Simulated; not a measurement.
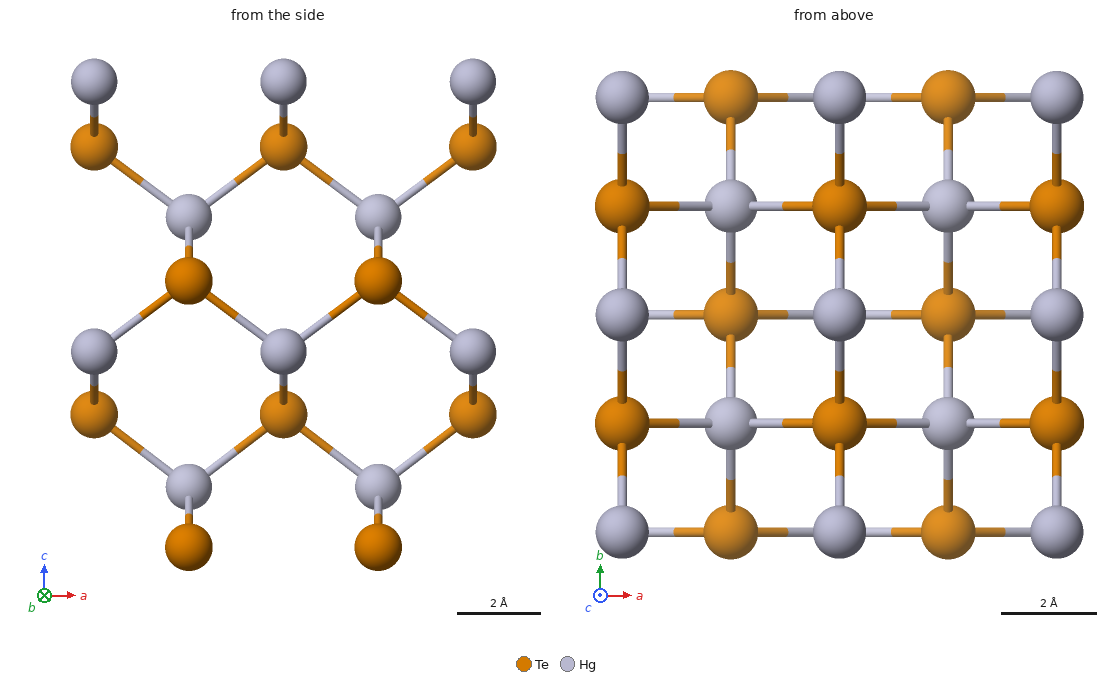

A ball-and-stick picture of a periodic slab, seen from the side and from above. The surface normal points up in side views; the vacuum is left out. 2×2 cells are drawn in the plane, with atoms at the edges repeated.

The cell holds 4 Hg, 4 Te. The slab was cut from bulk HgTe (F-43m).

> With which atoms do the two faces end?

The top face ends in Hg, the bottom face in Te. The faces differ, so the slab can carry a dipole.

> Read the thickness off the scale bar.

About 11 Å from the lowest to the highest atom.

> Give the sequence of planes from the top.

Eight planes: Hg / Te / Hg / Te / Hg / Te / Hg / Te.

> On which plane does the slab lie?

(1 0 0).

The calculation: DFT PBEsol, scalar-relativistic, plane waves, PAW, with E_cut = 420 eV, k-point mesh 8×8×1, Gaussian smearing of 0.1 eV, no spin polarisation.

> What is the work function on either side?

4.23 eV at the top and 5.67 eV at the bottom.

The model was built from a structure type filled with these elements by a generator (whether the compound takes this form wasn't checked); a slab was cut from it. The atoms were relaxed in a fixed cell with the program, DFT PBEsol, scalar-relativistic, plane waves, PAW.

Time and hardware: the PBEsol relaxation behind this (8 atoms in its input) needed 7.1 min of wall time on 4 threads of Arm Neoverse N1, with a peak memory of 1.7 GiB. Command: `dft run input.yaml --threads 4 --pin off --max-ram 9216MiB --backend cpu --events-out ev --progress --plain --runs-dir out`. The host was shared, and the program was a development build.
